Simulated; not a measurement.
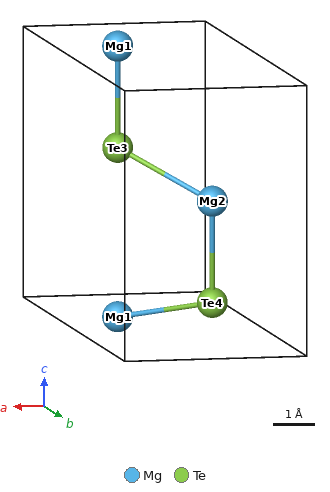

**Figure 1.** The starting structure (ball-and-stick view of the cell of the calculation, seen at an oblique angle; atoms are numbered from 1 in the order of the input). An atom can appear more than once, as a periodic image. Near neighbours in the periodic cell (some may lie outside the picture): Mg has 4 Te at 2.78 Å; Te has 4 Mg at 2.78 Å.

Geometry relaxation, with input and output: MgTe

MgTe (P6₃mc, 4 atoms in the cell), computed with DFT r2SCAN + rVV10, scalar-relativistic, plane waves, PAW, no spin polarisation.

Figures and captions count atoms from 1; the log counts them from 0 in places.

What the program printed:
```
Engine: dft, aarch64-unknown-linux-gnu
Pseudopotentials: kind: paw
Pseudopotential: Mg, paw, valence charge 10, recommended cutoff 500 eV (meta_gga), Mg.paw
Pseudopotential: Te, paw, valence charge 16, recommended cutoff 500 eV (meta_gga), Te.paw
Functional definition: r2SCAN+rVV10
  parameter k0 = 0.174
  parameter k1 = 0.065
  parameter a1 = 4.9479
  exchange = r2scan_x(k0 = k0, k1 = k1, a1 = a1)
  correlation = r2scan_c + rvv10(11.95, 0.0093)
Crystal: 4 atoms, lattice volume = 132.002 Å³
Basis set: ecut = 500 eV, 3357 PW (Γ), exchange–correlation on 144×144×240 points (64 copies of the dense FFT grid, shifted against one another)
Bands: 32, of which v1, the nominal top of the filled ones, is band 26 counted from 1 (25 counted from 0)
Symmetry: 12 space group operations
Space group: P63mc (ITA 186), of the structure as read, at distance tolerance 5.1e-5 Å
k-points: 21 of 144 (time reversal used)
Non-local potential: Mg, projectors of the file, l = 0: 3, l = 1: 2, l = 2: 1
Non-local potential: Te, projectors of the file, l = 0: 2, l = 1: 2, l = 2: 2, l = 3: 2
PAW form: soft (Blöchl's): semilocal exchange-correlation on the pseudo side does not see the compensation charge
rVV10 density: all electrons in the spheres
PAW frozen core: Mg, regenerated for the run's functional (the file was generated under x = pbe(κ = 0.804, μ = 0.2195149727645171), c = pbe(β = 0.06672455060314922))
PAW frozen core: Te, regenerated for the run's functional (the file was generated under x = pbe(κ = 0.804, μ = 0.2195149727645171), c = pbe(β = 0.06672455060314922))
PAW one-centre angular grid: Mg, 302 points (default); XC on 224 Gauss nodes
PAW one-centre angular grid: Te, 590 points (default); XC on 160 Gauss nodes
Initial density: superposition of atomic densities (neutral atoms: chi_scale 0, normalization atom), corrected by the library's trained network
Initial wavefunctions: pseudopotential atomic-orbital guess
Functional: x = r2scan, c = r2scan + rvv10(b = 11.95, C = 0.0093); τ floored in thin density (d = 2e-4 eV/Å³)
SCF iter   1: F=—  HF=-17841.654090 eV  |F-HF|=—  |Δ(HF+E_count)|=         —  Δρ=4.56e-3  dr2=1.34e-2  dr2_τ=3.44e-3  ethr=1.77e-3  ⟨swp⟩=7.6  Hψ=3051  notcnv=0
preconditioner: auto → Resta (q_TF=auto, 2.336 Å⁻¹)  ε∞=3.0  [insulator: Δε(μ)=3.136 eV  Ē_g=9.227 eV  σ=0.050 eV  W_gap=1.00  n_scr=34 (ndim 8)  ℏωp=12.9 eV  f_vac=0.103  D(μ)=0.00/eV (n_scr^D=0)  ε∞_Penn≈3.0]
SCF iter   2: F=—  HF=-17841.698145 eV  |F-HF|=—  |Δ(HF+E_count)|=   4.41e-2  Δρ=2.03e-3  dr2=5.12e-3  dr2_τ=9.28e-5  ethr=2.58e-5  ⟨swp⟩=2.0  Hψ=1477  notcnv=0  defer=35
SCF iter   3: F=—  HF=-17841.699037 eV  |F-HF|=—  |Δ(HF+E_count)|=   8.93e-4  Δρ=6.07e-4  dr2=8.03e-4  dr2_τ=1.32e-5  ethr=9.84e-6  ⟨swp⟩=2.0  Hψ=1183  notcnv=0  defer=35
SCF iter   4: F=—  HF=-17841.699058 eV  |F-HF|=—  |Δ(HF+E_count)|=   2.05e-5  Δρ=8.90e-5  dr2=1.81e-5  dr2_τ=1.91e-7  ethr=1.54e-6  ⟨swp⟩=2.0  Hψ=763  notcnv=0  defer=35
SCF iter   5: F=—  HF=-17841.699053 eV  |F-HF|=—  |Δ(HF+E_count)|=   4.45e-6  Δρ=1.74e-5  dr2=3.95e-7  dr2_τ=1.28e-8  ethr=3.49e-8  ⟨swp⟩=2.0  Hψ=805  notcnv=0  defer=35
SCF iter   6: F=-17841.699054 eV  HF=-17841.699054 eV  |F-HF|=2.63e-9  |Δ(HF+E_count)|=   2.74e-7  Δρ=2.65e-6  dr2=1.52e-8  dr2_τ=2.33e-10  ethr=1.92e-10  ⟨swp⟩=10.2  Hψ=3394  notcnv=0
SCF 1 converged in 6 iterations: F = -17841.699054 eV  dr2 = 1.52e-8
  greatest PAW one-centre occupation: 1.000 electrons in one spin orbital (limit 2), on the Mg atom at site 1 (counted from 0), in its partial waves of l = 0
relax step   1: F+E_penalty+E_count = -17841.69905378 eV  Δ(F+E_penalty+E_count) = +0.000e0 eV  max|allowed force component| = 7.612e-3 eV/Å  Δτ_max = 0.0000 Å  P = +0.486 GPa  Ω = 132.002 Å³  fix = [volume]  reactions: volume +0.486 GPa  (6 SCF iters, dr2 threshold 1.00e-7 eV, accepted)
rVV10 density: all electrons in the spheres
Initial density: handed on by an earlier stage of this run
Initial wavefunctions: pseudopotential atomic-orbital guess (no wavefunctions were taken with the density)
iter 1 solved again at ethr=1.63e-7 eV; its pass at ethr=3.10e-3 eV (dr2=8.46e-5 eV) is discarded
SCF iter   1: F=—  HF=-17841.699066 eV  |F-HF|=—  |Δ(HF+E_count)|=         —  Δρ=2.81e-6  dr2=1.45e-8  dr2_τ=2.45e-10  ethr=1.63e-7  ⟨swp⟩=3.8  Hψ=5005  notcnv=0
eigensolver tolerance schedule: the retry pair's looser diagonalisation over-reported the residual by 5839.03 of it (diagonalisation noise at 0.44 of the residual, at the tolerance the schedule requests for it); recorded, not acted on — ethr = c·dr2/N_el stays at c = 1.0e-1
preconditioner: auto → Resta (q_TF=auto, 2.336 Å⁻¹)  ε∞=3.0  [insulator: Δε(μ)=3.204 eV  Ē_g=9.228 eV  σ=0.050 eV  W_gap=1.00  n_scr=34 (ndim 8)  ℏωp=12.9 eV  f_vac=0.098  D(μ)=0.00/eV (n_scr^D=0)  ε∞_Penn≈3.0]
SCF iter   2: F=—  HF=-17841.699054 eV  |F-HF|=—  |Δ(HF+E_count)|=   1.22e-5  Δρ=1.66e-6  dr2=6.87e-9  dr2_τ=7.32e-11  ethr=2.79e-11  ⟨swp⟩=3.0  Hψ=1588  notcnv=0
SCF iter   3: F=—  HF=-17841.699054 eV  |F-HF|=—  |Δ(HF+E_count)|=   2.45e-9  Δρ=7.71e-7  dr2=1.17e-9  dr2_τ=2.18e-11  ethr=1.32e-11  ⟨swp⟩=3.0  Hψ=1062  notcnv=0
SCF iter   4: F=-17841.699054 eV  HF=-17841.699054 eV  |F-HF|=1.96e-10  |Δ(HF+E_count)|=  2.11e-10  Δρ=3.56e-7  dr2=2.81e-10  dr2_τ=5.61e-12  ethr=1.23e-12  ⟨swp⟩=5.6  Hψ=2729  notcnv=0
SCF 2 converged in 4 iterations: F = -17841.699054 eV  dr2 = 2.81e-10
  greatest PAW one-centre occupation: 1.000 electrons in one spin orbital (limit 2), on the Mg atom at site 0 (counted from 0), in its partial waves of l = 0
relax step   2: F+E_penalty+E_count = -17841.69905378 eV  Δ(F+E_penalty+E_count) = -3.001e-9 eV  max|allowed force component| = 7.608e-3 eV/Å  Δτ_max = 0.0000 Å  P = +0.486 GPa  Ω = 132.002 Å³  fix = [volume]  reactions: volume +0.486 GPa  stress off target by 9.30e-2 GPa on what of the cell is left free  SCF on the basis re-selected at this cell (its energy is not comparable with the rows above)  (4 SCF iters)
```

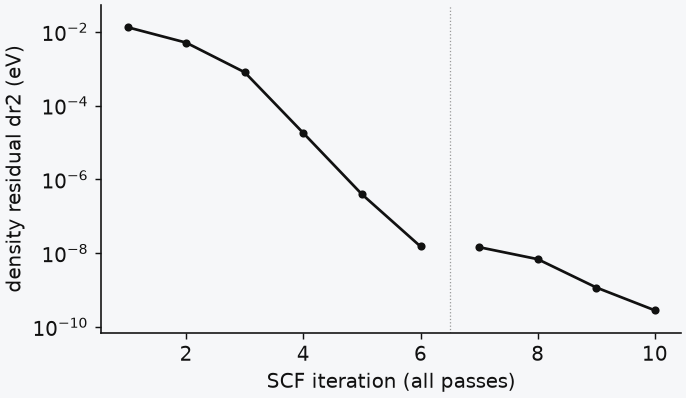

**Figure 2.** Convergence of the self-consistent field: density residual dr2 against the SCF iteration. The dotted lines part the SCF passes of the relaxation: geometry steps, rejected trials and re-solves on a re-selected basis. The passes take 6 and 4 iterations.

```
basis re-selected at this cell: Δ(F+E_penalty+E_count) = -3.001e-9 eV, ΔP = +0.000 GPa vs the last step (what re-selecting the basis moved, of the pressure what is left beyond the Pulay correction that the steps carried, after the strain that the cell walked since its last selection, with what the two solves' SCF thresholds leave and, on support functions, any second-order correction that the steps lacked; it is no measure of the basis error at this ecutwfc). This SCF's stress stands 9.30e-2 GPa from its target on what of the cell is left free (relax.cell.stress_tol is 2.00e-1 GPa) and its largest allowed force component is 7.61e-3 eV/Å (relax.f_tol is 2.00e-2 eV/Å): within both
SCF converged after 4 iterations
Free energy (F): -17841.699054 eV
Harris-Foulkes:  -17841.699054 eV  (|F-HF|=1.96e-10)
Internal energy: -17841.699054 eV  (E = F + TS)
E sigma→0 (E₀):  -17841.699054 eV
Fermi energy:    5.889122 eV
--- Per-component energies (eV) ---
  E_band       = -1379.837498
  E_kinetic    = 512.034405
  E_local      = -6580.914658  (includes V_loc(G=0)·N_el)
  E_nonlocal   = -427.858775
  E_hartree    = 3136.409560
  E_xc         = -280.170340
  E_vxc        = -300.981016  (∫ρ·V_xc dr)
  E_paw        = -9967.522834  (= ΣΔE_a)
  E_vpaw       = -873.551034  (= ΣTr[D̂ρ^β])
  E_aug_tail   = -0.000351  (compensation charges beyond the density's cutoff)
  E_vtau       = 18.615376  (kinetic-family band-sum trace: ∫τ·v_τ [+ j·A + Jᵃ·Aᵃ] dr)
  E_ewald      = -4234.193356
  E_core_change = 0.517295  (= ΣΔE_core)
  E_smearing   = -0.000000  (= −TS)
  E_closure    = 0.000000  (closes the sum)
  Σ components = -17841.699054   (vs F -17841.699054, Δ=0.00e0)
--- Forces (eV/Å), atoms counted from 1 ---
  atom   1  Mg     0.00000000    -0.00000000     0.00760639
  atom   2  Mg     0.00000000     0.00000000     0.00760639
  atom   3  Te    -0.00000000     0.00000000    -0.00760938
  atom   4  Te    -0.00000000    -0.00000000    -0.00760938
  max |Σ_I F_I| component: 5.99e-6 eV/Å
--- Stress (GPa, compression-positive) ---
        0.532965       0.000000       0.000000
        0.000000       0.532965       0.000000
        0.000000       0.000000       0.393489
  P = ⅓ Tr σ = 0.4865 GPa (4.865 kbar)
--- Band table (eV; the first three rows and the last of 21) ---
  k-point 0: bands = ["-73.6097", "-73.6097", "-38.7105", "-38.7103", "-38.7098", "-38.7098", "-38.7098", "-38.7098", "-31.5393", "-31.5390", "-31.5373", "-31.5373", "-31.5372", "-31.5372", "-31.5260", "-31.5260", "-31.5255", "-31.5255", "-6.3404", "-5.6771", "0.9042", "3.7957", "3.7957", "4.2495", "4.2870", "4.2870", "7.4907", "7.9320", "10.1207", "10.1207", "10.4471", "11.1376"]
  k-point 1: bands = ["-73.6097", "-73.6097", "-38.7104", "-38.7103", "-38.7098", "-38.7098", "-38.7098", "-38.7098", "-31.5393", "-31.5391", "-31.5373", "-31.5373", "-31.5372", "-31.5372", "-31.5259", "-31.5259", "-31.5256", "-31.5256", "-6.2569", "-5.7910", "1.2675", "3.4833", "3.8616", "3.8616", "4.2083", "4.2083", "8.0902", "8.1673", "10.1456", "10.1456", "10.2275", "10.8237"]
  k-point 2: bands = ["-73.6097", "-73.6097", "-38.7104", "-38.7104", "-38.7098", "-38.7098", "-38.7098", "-38.7098", "-31.5392", "-31.5392", "-31.5373", "-31.5373", "-31.5373", "-31.5373", "-31.5257", "-31.5257", "-31.5257", "-31.5257", "-6.0387", "-6.0387", "2.2319", "2.2319", "4.0286", "4.0286", "4.0286", "4.0286", "8.4422", "8.4422", "10.3685", "10.3685", "10.3685", "10.3685"]
  k-point 20: bands = ["-73.6097", "-73.6097", "-38.7103", "-38.7103", "-38.7099", "-38.7099", "-38.7098", "-38.7098", "-31.5388", "-31.5388", "-31.5374", "-31.5374", "-31.5372", "-31.5372", "-31.5256", "-31.5256", "-31.5256", "-31.5256", "-5.5027", "-5.5027", "1.2800", "1.2800", "2.2440", "2.2440", "3.6130", "3.6130", "8.7094", "8.7094", "9.7374", "9.7374", "11.6194", "11.6194"]
--- Relaxed structure (1 steps of the walk, 1 accepted, 1 SCFs on fresh bases) ---
  F+E_penalty+E_count = -17841.69905378 eV   max|allowed force component| = 7.608e-3 eV/Å   (the final SCF, on the basis selected at the relaxed cell)
  cell:  # Å, volume = 132.0020 Å³
    - [4.531747816322831, 2.8867431737752326e-11, 0.0]
    - [-2.2658739081864154, 3.924608732465794, 0.0]
    - [0.0, 0.0, 7.4219566154]
  atoms:
    - { symbol: Mg, position: [0.6666666666666666, 0.3333333333333334, 0.0] }
    - { symbol: Mg, position: [0.33333333333333337, 0.6666666666666667, 0.49999999999999994] }
    - { symbol: Te, position: [0.6666666666666666, 0.3333333333333334, 0.6251999999999999] }
    - { symbol: Te, position: [0.33333333333333337, 0.6666666666666667, 0.1252] }
```

Trajectory as extended XYZ (Å, eV, eV/Å), 2 frames, from step=1 to step=2:
```
4
Lattice="4.5317 0.0000 0.0000 -2.2659 3.9246 0.0000 0.0000 0.0000 7.4220" Properties=species:S:1:pos:R:3:forces:R:3 step=1 energy=-17841.69905 pressure_GPa=0.49
Mg    2.2659    1.3082    0.0000    0.0000   0.0000   0.0076
Mg    0.0000    2.6164    3.7110    0.0000   0.0000   0.0076
Te    2.2659    1.3082    4.6402    0.0000   0.0000  -0.0076
Te    0.0000    2.6164    0.9292    0.0000   0.0000  -0.0076
4
Lattice="4.5317 0.0000 0.0000 -2.2659 3.9246 0.0000 0.0000 0.0000 7.4220" Properties=species:S:1:pos:R:3:forces:R:3 step=2 energy=-17841.69905 pressure_GPa=0.49
Mg    2.2659    1.3082    0.0000    0.0000   0.0000   0.0076
Mg    0.0000    2.6164    3.7110    0.0000   0.0000   0.0076
Te    2.2659    1.3082    4.6402    0.0000   0.0000  -0.0076
Te    0.0000    2.6164    0.9292    0.0000   0.0000  -0.0076
```

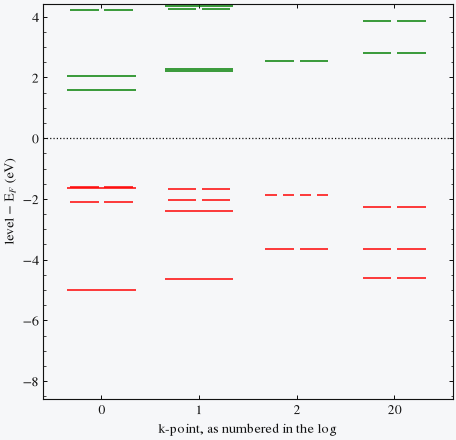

**Figure 3.** Kohn–Sham levels near the Fermi level (dotted) at the few k-points that the log prints; levels within 0.02 eV of each other stand side by side. Among these points the highest filled and lowest empty levels are 3.20 eV apart, which is the gap on the mesh.

This output came from the following input.

Input file:
```yaml
crystal:
  lattice:
    - [4.5317478163, 0.0, 0.0]
    - [-2.2658739082, 3.9246087325, 0.0]
    - [0.0, 0.0, 7.4219566154]
  atoms:
    - { symbol: Mg, position: [0.6666666667, 0.3333333333, 0.0] }
    - { symbol: Mg, position: [0.3333333333, 0.6666666667, 0.5] }
    - { symbol: Te, position: [0.6666666667, 0.3333333333, 0.6252] }
    - { symbol: Te, position: [0.3333333333, 0.6666666667, 0.1252] }
basis:
  ecutwfc: 500
  ecutrho_ratio: 4
kpoints:
  mp_grid: { grid: [6, 6, 4] }
hamiltonian:
  xc: r2scan
  dispersion: rvv10
scf:
  occupations: { method: gaussian, width: 0.05 }
output:
  forces: true
  stress: true
  eigenvalues: true
relax:
  f_tol: 0.02
  max_steps: 40
  cell: { stress_tol: 0.2, fix: [volume] }
```

Run as:
```bash
dft run input.yaml --threads 4 --pin off --max-ram 8192MiB --backend cpu --events-out ev --progress --plain --runs-dir out
```

Results in brief:

```json
{"quantity": "outcome", "value": "converged"}
{"quantity": "space group (tolerance 0.01 Å)", "value": "P6₃mc (186)"}
{"quantity": "electrons treated", "value": "52"}
{"quantity": "free energy", "value": "−17841.6991 eV"}
{"quantity": "Fermi energy", "value": "5.889 eV"}
{"quantity": "gap on the k-point mesh", "value": "3.20 eV"}
{"quantity": "pressure", "value": "0.49 GPa"}
{"quantity": "final volume", "value": "132.00 Å³"}
{"quantity": "largest force (length of the vector) at the end", "value": "0.008 eV/Å"}
{"quantity": "final cell", "value": "a = 4.532 Å, b = 4.532 Å, c = 7.422 Å, α = 90.00°, β = 90.00°, γ = 120.00°"}
{"quantity": "hardware", "value": "4 threads of Arm Neoverse V2, 24 GiB of memory available, shared host"}
{"quantity": "wall time", "value": "10 s (CPU time 39 s)"}
{"quantity": "peak memory", "value": "0.62 GiB"}
```
